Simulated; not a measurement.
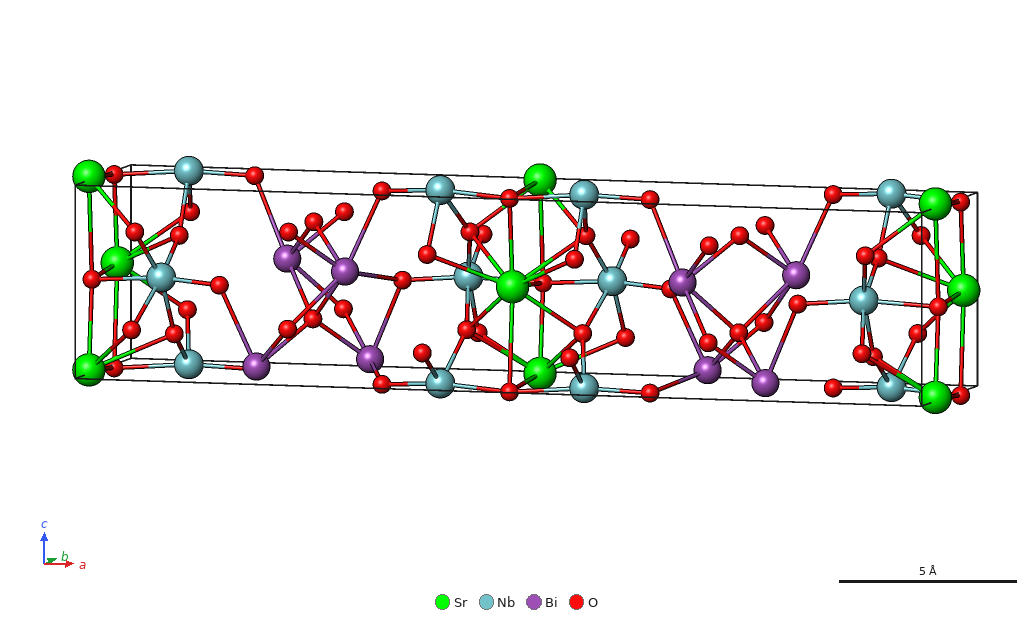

Drawn in the ball-and-stick manner and seen slightly off an axis. Thin lines show the conventional unit cell, with boundary atoms drawn in all their periodic places.

Size of the cell: a = 25.000 Å, b = 5.506 Å, c = 5.506 Å, α = 90.00°, β = 90.00°, γ = 90.00°.

Pairs joined by sticks: Bi–O up to 2.78 Å, Nb–O up to 2.41 Å, O–Sr up to 3.17 Å (cut-off distances).

The composition is SrNb2Bi2O9.

### To which lattice type does it belong?

Base-centred orthorhombic.

### What is the coordination of Nb?

Six O in a distorted octahedral arrangement at about 1.9 to 2.1 Å.

### What lies around Bi?

Six O at about 2.2 to 2.5 Å.

### What is the topology of the bonding, in broad terms?

The bonds build a three-dimensional framework.

Provenance: a structure as deposited in the Crystallography Open Database. Earlier steps of the study may have refined or changed the cell and positions. It was set up as input for a calculation with the program.

The run behind this (28 atoms in its input) was stopped at its time limit after 12 min of wall time on 4 threads of Arm Neoverse V2. The host was shared, and the program was a development build.
